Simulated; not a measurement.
## CoO: geometry relaxation (part 3 of 3)

Continued. System: CoO (8 atoms in the cell). Method: DFT PBE, scalar-relativistic, plane waves, PAW, spin-polarised; cutoff 420 eV, 12×12×4 k-mesh, Gaussian smearing of 0.05 eV, collinear spins. The structure was built on a prototype by a generator; it need not be a known phase. It belongs to a series of runs on one base structure; here: volume 9.409 Å³/atom.

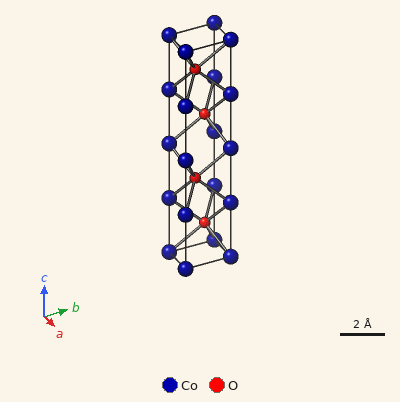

*The geometry at step 3 of the log (ball-and-stick view of the cell of the calculation, seen slightly off an axis).*

```
basis re-selected at this cell: Δ(F+E_penalty+E_count) = -1.000e-4 eV, ΔP = -0.000 GPa vs the last step (what re-selecting the basis moved, of the pressure what is left beyond the Pulay correction that the steps carried, after the strain that the cell walked since its last selection, with what the two solves' SCF thresholds leave and, on support functions, any second-order correction that the steps lacked; it is no measure of the basis error at this ecutwfc). This SCF's stress stands 1.91e-2 GPa from its target on what of the cell is left free (relax.cell.stress_tol is 1.00e-1 GPa) and its largest allowed force component is 6.02e-4 eV/Å (relax.f_tol is 1.00e-2 eV/Å): within both
SCF converged after 9 iterations
Magnetization: -0.0000 μB (46.0000 up, 46.0000 down)
Absolute magnetization: 10.7836 μB (∫|ρ↑−ρ↓|, with the PAW one-centre terms)
Spin contamination: 5.3784 ħ² per cell (⟨S²⟩ above its minimum at these occupations)
Per-site moments (μB) at R_I (Å): [(2.374130335033978, 0.8658230733394884), (2.374130335033974, 0.8658230733394883), (0.33042153019473164, 0.8658230733394883), (-5.9927840455045285e-6, 0.8784857699520526), (-2.3741535238753597, 0.8658340013801585), (-2.3741535238753606, 0.8658340013801585), (-0.33042227859932966, 0.8658340013801585), (-5.992784045562794e-6, 0.8784857699520526)]
Free energy (F): -22769.150979 eV
Harris-Foulkes:  -22769.150979 eV  (|F-HF|=2.18e-11)
Internal energy: -22769.139579 eV  (E = F + TS)
E sigma→0 (E₀):  -22769.145279 eV
Entropy (-TS):   -0.011399 eV (-1.425 meV/atom)
Fermi energy:    14.340342 eV
--- Per-component energies (eV) ---
  E_band       = -1189.711547
  E_kinetic    = 2476.082058
  E_local      = -13736.243928  (includes V_loc(G=0)·N_el)
  E_nonlocal   = 2052.508521
  E_hartree    = 5655.001294
  E_xc         = -916.894845
  E_vxc        = -1178.541425  (∫ρ·V_xc dr)
  E_paw        = -6706.139384  (= ΣΔE_a)
  E_vpaw       = -2113.529115  (= ΣTr[D̂ρ^β])
  E_aug_tail   = 0.009741  (compensation charges beyond the density's cutoff)
  E_ewald      = -11593.463036
  E_smearing   = -0.011399  (= −TS)
  E_closure    = -0.000000  (closes the sum)
  Σ components = -22769.150979   (vs F -22769.150979, Δ=0.00e0)
--- Forces (eV/Å), atoms counted from 1 ---
  atom   1  Co     0.00000000    -0.00000000    -0.00060162
  atom   2  Co    -0.00000000    -0.00000000     0.00060162
  atom   3  O     -0.00000000     0.00000000     0.00000000
  atom   4  O     -0.00000000     0.00000000    -0.00002399
  atom   5  Co     0.00000000    -0.00000000    -0.00010667
  atom   6  Co     0.00000000    -0.00000000     0.00010667
  atom   7  O      0.00000000    -0.00000000     0.00000000
  atom   8  O      0.00000000     0.00000000     0.00002399
  max |Σ_I F_I| component: 2.49e-17 eV/Å
--- Stress (GPa, compression-positive) ---
        0.382340      -0.000000       0.000000
        0.000000       0.382340       0.000000
        0.000000       0.000000       0.410933
  P = ⅓ Tr σ = 0.3919 GPa (3.919 kbar)
--- Band table (eV; the first three rows and the last of 114) ---
  k-point 0 ↑: bands = ["-82.5236", "-82.5157", "-79.5768", "-79.5681", "-46.0738", "-45.9996", "-45.6684", "-45.6684", "-45.6615", "-45.6615", "-43.0695", "-42.9854", "-42.8533", "-42.8533", "-42.8454", "-42.8454", "-6.0153", "-5.4498", "-5.3442", "-4.7501", "6.0118", "7.8058", "7.9125", "8.6944", "8.6944", "9.7837", "9.7837", "10.1349", "10.1349", "10.4541", "10.8917", "11.4879", "11.4879", "11.5671", "11.5671", "11.8826", "11.8826", "12.0529", "12.2983", "12.2983", "12.9385", "13.3997", "13.3997", "13.7860", "13.7860", "13.8719", "13.8719", "14.6285", "15.2989", "15.2989", "15.6478", "16.3596", "16.3596", "18.3198", "18.3400", "20.1394", "23.3519", "25.5582", "25.8420", "29.5932", "29.5932", "31.0067"]
  k-point 1 ↑: bands = ["-82.5236", "-82.5157", "-79.5768", "-79.5681", "-46.0738", "-45.9996", "-45.6684", "-45.6684", "-45.6615", "-45.6615", "-43.0695", "-42.9854", "-42.8533", "-42.8533", "-42.8454", "-42.8454", "-5.9940", "-5.5843", "-5.1913", "-4.7903", "6.1322", "7.1399", "8.6707", "8.7023", "8.7023", "9.6687", "9.6687", "10.1577", "10.3447", "10.3447", "10.9550", "11.2483", "11.2483", "11.5666", "11.5666", "11.9009", "11.9009", "11.9495", "12.4887", "12.4887", "13.0585", "13.4054", "13.4054", "13.6289", "13.6289", "13.9340", "13.9340", "14.5861", "15.3225", "15.3225", "15.9104", "16.3534", "16.3534", "17.4569", "19.1096", "20.0368", "23.4795", "24.6842", "26.9567", "29.6799", "29.6799", "30.0214"]
  k-point 2 ↑: bands = ["-82.5236", "-82.5156", "-79.5768", "-79.5681", "-46.0738", "-45.9996", "-45.6684", "-45.6684", "-45.6615", "-45.6615", "-43.0695", "-42.9854", "-42.8533", "-42.8533", "-42.8454", "-42.8454", "-5.9668", "-5.6658", "-5.0766", "-4.8513", "6.3708", "6.6973", "8.7108", "8.7108", "9.4017", "9.5678", "9.5943", "9.5943", "10.6002", "10.6002", "10.9654", "10.9654", "10.9997", "11.5671", "11.5671", "11.8617", "11.9059", "11.9059", "12.6705", "12.6705", "13.1647", "13.4425", "13.4425", "13.4576", "13.4576", "13.9576", "13.9576", "14.5403", "15.3456", "15.3456", "16.3472", "16.3472", "16.4680", "16.7143", "19.6836", "19.7126", "23.7765", "24.0808", "28.3314", "28.4800", "29.8502", "29.8502"]
  k-point 56 ↓: bands = ["-82.5189", "-82.5112", "-79.5715", "-79.5631", "-46.0661", "-45.9937", "-45.6998", "-45.6993", "-45.6915", "-45.6915", "-43.0602", "-42.9784", "-42.8895", "-42.8891", "-42.8801", "-42.8800", "-4.8212", "-4.3867", "-4.3867", "-4.2309", "7.2552", "7.3264", "7.7122", "7.7351", "7.7520", "7.8478", "8.1371", "8.5720", "8.7491", "8.8750", "9.0315", "9.1214", "11.5848", "11.8118", "11.8309", "12.1073", "12.2343", "12.2966", "12.3432", "12.4927", "13.2877", "13.6046", "13.7506", "13.8860", "14.1799", "14.3355", "14.3902", "14.6331", "15.4860", "15.7402", "16.3340", "16.4781", "22.8276", "22.9482", "23.0125", "23.0508", "23.1495", "23.2580", "23.6318", "24.0706", "24.7400", "24.7645"]
--- Relaxed structure (4 steps of the walk, 3 accepted, 1 SCFs on fresh bases) ---
  F+E_penalty+E_count = -22769.15097886 eV   max|allowed force component| = 6.016e-4 eV/Å   (the final SCF, on the basis selected at the relaxed cell)
  cell:  # Å, volume = 75.2759 Å³
    - [2.906967515615313, 2.8831747620290575e-11, 0.0]
    - [-1.4534837578326254, 2.5175077164845816, 0.0]
    - [0.0, 0.0, 10.285961123828084]
  atoms:
    - { symbol: Co, position: [5.836069726881478e-35, -1.6674149825117571e-34, 1.0024553368261655] }
    - { symbol: Co, position: [7.17844029747195e-35, -1.412726297834715e-34, 0.24754466317383442] }
    - { symbol: O, position: [0.33333333333333337, 0.6666666666666669, 0.125] }
    - { symbol: O, position: [0.6666666666666667, 0.3333333333333333, 0.37499869515666157] }
    - { symbol: Co, position: [7.039054855558516e-35, -1.8265954104372465e-34, 0.5024510480386148] }
    - { symbol: Co, position: [5.90499687406447e-35, -1.667414982511836e-34, 0.7475489519613853] }
    - { symbol: O, position: [0.33333333333333337, 0.6666666666666669, 0.625] }
    - { symbol: O, position: [0.6666666666666667, 0.3333333333333333, 0.8750013048433386] }
--- Löwdin populations: 8 sites ---
  site symbol       q [e]    m [muB]
     0     Co     15.9503     2.4016
     1     Co     15.9503     2.4016
     2      O      6.9413     0.4217
     3      O      6.9143    -0.0000
     4     Co     15.9503    -2.4016
     5     Co     15.9503    -2.4016
     6      O      6.9413    -0.4217
     7      O      6.9143    -0.0000
  spilling = 0.005301 (of n_electrons = 92.000000)
```

## File populations.tsv
```
# site	symbol	l	j	q_up	q_dn
# orbitals = lowdin
# n_electrons = 92.000000
# spilling = 0.005301
0	Co	0_3S	-	0.995476	0.995713
0	Co	0_4S	-	0.245349	0.239808
0	Co	1_3P	-	2.998888	2.998644
0	Co	2_3D	-	4.936243	2.540181
1	Co	0_3S	-	0.995476	0.995713
1	Co	0_4S	-	0.245349	0.239808
1	Co	1_3P	-	2.998888	2.998644
1	Co	2_3D	-	4.936243	2.540181
2	O	0_2S	-	0.939424	0.895321
2	O	1_2P	-	2.742075	2.364454
3	O	0_2S	-	0.927642	0.927643
3	O	1_2P	-	2.529499	2.529508
4	Co	0_3S	-	0.995713	0.995476
4	Co	0_4S	-	0.239809	0.245350
4	Co	1_3P	-	2.998644	2.998888
4	Co	2_3D	-	2.540168	4.936245
5	Co	0_3S	-	0.995713	0.995476
5	Co	0_4S	-	0.239809	0.245350
5	Co	1_3P	-	2.998644	2.998888
5	Co	2_3D	-	2.540168	4.936245
6	O	0_2S	-	0.895327	0.939426
6	O	1_2P	-	2.364453	2.742072
7	O	0_2S	-	0.927642	0.927643
7	O	1_2P	-	2.529499	2.529508
```

## Trajectory as extended XYZ (Å, eV, eV/Å), 5 frames, from step=1 to step=5
```
8
Lattice="2.9106 0.0000 0.0000 -1.4553 2.5206 0.0000 0.0000 0.0000 10.2605" Properties=species:S:1:pos:R:3:forces:R:3 step=1 energy=-22769.15053 pressure_GPa=0.51
Co    0.0000    0.0000   10.2866    0.0000   0.0000  -0.0112
Co    0.0000    0.0000    2.5390    0.0000   0.0000   0.0112
O     0.0000    1.6804    1.2826    0.0000   0.0000   0.0000
O     1.4553    0.8402    3.8477    0.0000   0.0000  -0.0001
Co    0.0000    0.0000    5.1563    0.0000   0.0000  -0.0108
Co    0.0000    0.0000    7.6693    0.0000   0.0000   0.0108
O     0.0000    1.6804    6.4128    0.0000   0.0000   0.0000
O     1.4553    0.8402    8.9779    0.0000   0.0000   0.0001
8
Lattice="2.9091 0.0000 0.0000 -1.4545 2.5193 0.0000 0.0000 0.0000 10.2710" Properties=species:S:1:pos:R:3:forces:R:3 step=2 energy=-22769.15075 pressure_GPa=0.46
Co    0.0000    0.0000   10.2970    0.0000   0.0000  -0.0120
Co    0.0000    0.0000    2.5418    0.0000   0.0000   0.0120
O     0.0000    1.6796    1.2839    0.0000   0.0000   0.0000
O     1.4545    0.8398    3.8516    0.0000   0.0000   0.0002
Co    0.0000    0.0000    5.1615    0.0000   0.0000  -0.0124
Co    0.0000    0.0000    7.6773    0.0000   0.0000   0.0124
O     0.0000    1.6796    6.4194    0.0000   0.0000   0.0000
O     1.4545    0.8398    8.9871    0.0000   0.0000  -0.0002
8
Lattice="2.9065 0.0000 0.0000 -1.4533 2.5171 0.0000 0.0000 0.0000 10.2892" Properties=species:S:1:pos:R:3:forces:R:3 step=3 energy=-22769.13175 pressure_GPa=0.30 accepted=F
Co    0.0000    0.0000   10.2931    0.0000   0.0000   0.4478
Co    0.0000    0.0000    2.5684    0.0000   0.0000  -0.4478
O     0.0000    1.6781    1.2861    0.0000   0.0000   0.0000
O     1.4533    0.8390    3.8584    0.0000   0.0000   0.0004
Co    0.0000    0.0000    5.1484    0.0000   0.0000   0.4483
Co    0.0000    0.0000    7.7131    0.0000   0.0000  -0.4483
O     0.0000    1.6781    6.4307    0.0000   0.0000   0.0000
O     1.4533    0.8390    9.0031    0.0000   0.0000  -0.0004
8
Lattice="2.9070 0.0000 0.0000 -1.4535 2.5175 0.0000 0.0000 0.0000 10.2860" Properties=species:S:1:pos:R:3:forces:R:3 step=4 energy=-22769.15088 pressure_GPa=0.39
Co    0.0000    0.0000   10.3112    0.0000   0.0000  -0.0006
Co    0.0000    0.0000    2.5462    0.0000   0.0000   0.0006
O     0.0000    1.6783    1.2857    0.0000   0.0000   0.0000
O     1.4535    0.8392    3.8572    0.0000   0.0000   0.0000
Co    0.0000    0.0000    5.1682    0.0000   0.0000  -0.0001
Co    0.0000    0.0000    7.6893    0.0000   0.0000   0.0001
O     0.0000    1.6783    6.4287    0.0000   0.0000   0.0000
O     1.4535    0.8392    9.0002    0.0000   0.0000   0.0000
8
Lattice="2.9070 0.0000 0.0000 -1.4535 2.5175 0.0000 0.0000 0.0000 10.2860" Properties=species:S:1:pos:R:3:forces:R:3 step=5 energy=-22769.15098 pressure_GPa=0.39
Co    0.0000    0.0000   10.3112    0.0000   0.0000  -0.0006
Co    0.0000    0.0000    2.5462    0.0000   0.0000   0.0006
O     0.0000    1.6783    1.2857    0.0000   0.0000   0.0000
O     1.4535    0.8392    3.8572    0.0000   0.0000   0.0000
Co    0.0000    0.0000    5.1682    0.0000   0.0000  -0.0001
Co    0.0000    0.0000    7.6893    0.0000   0.0000   0.0001
O     0.0000    1.6783    6.4287    0.0000   0.0000   0.0000
O     1.4535    0.8392    9.0002    0.0000   0.0000   0.0000
```

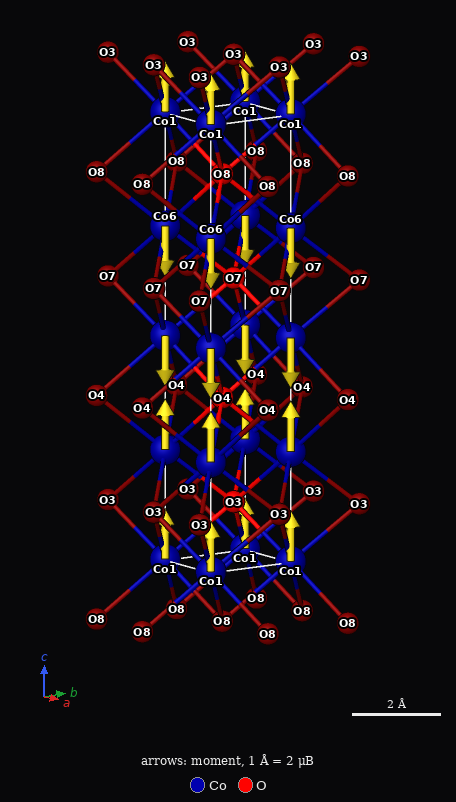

*Magnetic moments of the sites as yellow arrows (ball-and-stick view of the cell of the calculation, seen slightly off an axis; neighbours outside the cell are drawn fainter; atoms are numbered from 1 in the order of the input); small moments hardly show. The run is collinear, so the axis drawn is arbitrary.*

Site moments: Co5, Co6 (−2.37 μB); Co1, Co2 (2.37 μB); O7 (−0.33 μB); O3 (0.33 μB). They are counted near the atoms and needn't add up to the moment of the cell.

The run was set up as follows.

## Input
```yaml
crystal:
  lattice:
    - [2.9105760319, 0.0, 0.0]
    - [-1.455288016, 2.5206327833, 0.0]
    - [0.0, 0.0, 10.2604719772]
  atoms:
    - { symbol: Co, position: [0.0, 0.0, 1.0025419138], spin: 2.62 }
    - { symbol: Co, position: [0.0, 0.0, 0.2474580862], spin: 2.62 }
    - { symbol: O, position: [0.3333333333, 0.6666666667, 0.125] }
    - { symbol: O, position: [0.6666666667, 0.3333333333, 0.374998345] }
    - { symbol: Co, position: [0.0, 0.0, 0.5025423236], spin: -2.62 }
    - { symbol: Co, position: [0.0, 0.0, 0.7474576764], spin: -2.62 }
    - { symbol: O, position: [0.3333333333, 0.6666666667, 0.625] }
    - { symbol: O, position: [0.6666666667, 0.3333333333, 0.875001655] }
basis:
  ecutwfc: 420
  ecutrho_ratio: 4
kpoints:
  mp_grid: { grid: [12, 12, 4] }
hamiltonian:
  xc: pbe
scf:
  occupations: { method: gaussian, width: 0.05 }
output:
  forces: true
  stress: true
  eigenvalues: true
  populations: true
magnetization:
  spin_polarized: true
relax:
  f_tol: 0.01
  max_steps: 40
  cell: { stress_tol: 0.1, fix: [volume] }
```

Run as:
```bash
dft run input.yaml --threads 2 --pin off --max-ram 2662MiB --backend cpu --events-out ev --progress --plain --runs-dir out
```

## Results in brief

```tsv
quantity	value
outcome	converged
space group (tolerance 0.01 Å)	P-6m2 (187)
electrons treated	92
free energy	−22769.1510 eV
Fermi energy	14.340 eV
gap on the k-point mesh	none (metallic)
net moment of the cell	0.00 μB
integrated absolute moment	10.78 μB
pressure	0.39 GPa
final volume	75.28 Å³
largest force (length of the vector) at the end	0.001 eV/Å
final cell	a = 2.907 Å, b = 2.907 Å, c = 10.286 Å, α = 90.00°, β = 90.00°, γ = 120.00°
hardware	2 threads of Arm Neoverse V2, 24 GiB of memory available, shared host
wall time	4 min (CPU time 8 min)
peak memory	0.66 GiB
```
